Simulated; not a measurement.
System: Ga, space group C2/c (No. 15).

Structure:
```yaml
crystal:
  lattice:
    - [1.35603, -3.87290, -0.04074]
    - [1.35603, 3.87290, -0.04074]
    - [-0.21325, 0.00000, 3.30717]
  atoms:
    - { symbol: Ga, position: [0.86606, 0.13394, 0.25000] }
    - { symbol: Ga, position: [0.13394, 0.86606, 0.75000] }
```

Input of one of the runs behind the figure:
```
crystal:
  lattice:
    - [1.3376992686, -3.8205615803, -0.0401890501]
    - [1.3376992686, 3.8205615803, -0.0401890501]
    - [-0.210368404, 0.0, 3.2624775573]
  atoms:
    - { symbol: Ga, position: [0.866062342, 0.133937658, 0.25] }
    - { symbol: Ga, position: [0.133937658, 0.866062342, 0.75] }
hamiltonian:
  xc: lda
  pseudopotentials:
    kind: paw
    paw:
      Ga: "pseudopotentials/Ga.paw"
basis:
  ecutwfc: 420
  fft_grid_basis: typed
kpoints:
  mp_grid: { grid: [14, 14, 11], shift: [0, 0, 0] }
magnetization:
  spin_polarized: false
scf:
  occupations: { method: fermi_dirac, width: 0.1 }
  lower_state_search: "off"
output:
  stress: true
```

Method: plane-wave DFT, scalar-relativistic PAW made under PBE with cores redone for the functional, no dispersion; the given relaxed cell is scaled uniformly, energy at zero smearing counts from the unscaled cell, pressure at the given Fermi-Dirac smearing is positive in compression. Level: LDA, no spin polarisation.

| setting | value |
| --- | --- |
| wave cutoff | 420 eV |
| smearing width | 0.1 eV |
| k mesh | 14×14×11 |

V(given) is 17.33 Å³/atom.

What does the calculation give for the energy change per atom and pressure against V/V(given)? The V/V(given) takes the values 0.88, 0.92, 0.96, 1.00, 1.04, 1.08, 1.12.

A third-order Birch–Murnaghan fit gives V0 = 17.32 Å³/atom, B0 = 66.3 GPa and B′ = 5.2. The energy change per atom is 66.69 meV at V/V(given) 0.88 and 41.21 meV at 1.12; the lowest computed point is at V/V(given) 1.00 (0.00 meV). The pressure falls from 11.83 GPa at V/V(given) 0.88 to −5.58 GPa at 1.12, and changes sign near 1.00.

```json
{"V/V(given)": "0.88", "energy change per atom (meV)": "66.69", "pressure (GPa)": "11.83"}
{"V/V(given)": "0.92", "energy change per atom (meV)": "26.88", "pressure (GPa)": "6.89"}
{"V/V(given)": "0.96", "energy change per atom (meV)": "6.05", "pressure (GPa)": "3.03"}
{"V/V(given)": "1.00", "energy change per atom (meV)": "0.00", "pressure (GPa)": "0.01"}
{"V/V(given)": "1.04", "energy change per atom (meV)": "5.46", "pressure (GPa)": "-2.33"}
{"V/V(given)": "1.08", "energy change per atom (meV)": "19.83", "pressure (GPa)": "-4.15"}
{"V/V(given)": "1.12", "energy change per atom (meV)": "41.21", "pressure (GPa)": "-5.58"}
```

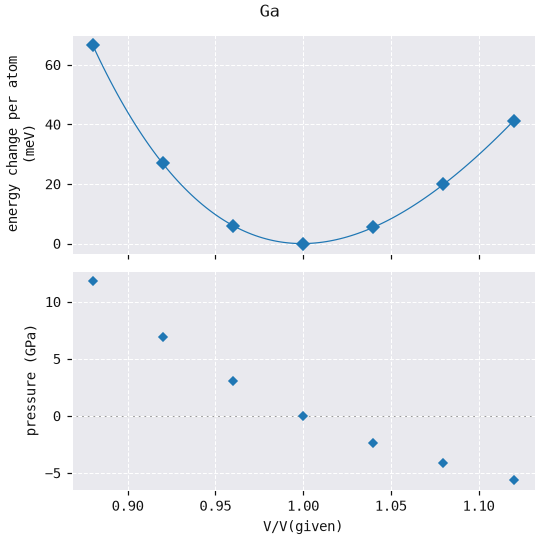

Caveats: bonds stretch with the cell, so the curve is stiffer than the relaxed crystal.

Run times: 7 timed runs behind this (inputs of 2 atoms) took 5.2 to 8.6 s of wall time each (median 6 s), on 2 threads (processor not recorded). The program was a development build.
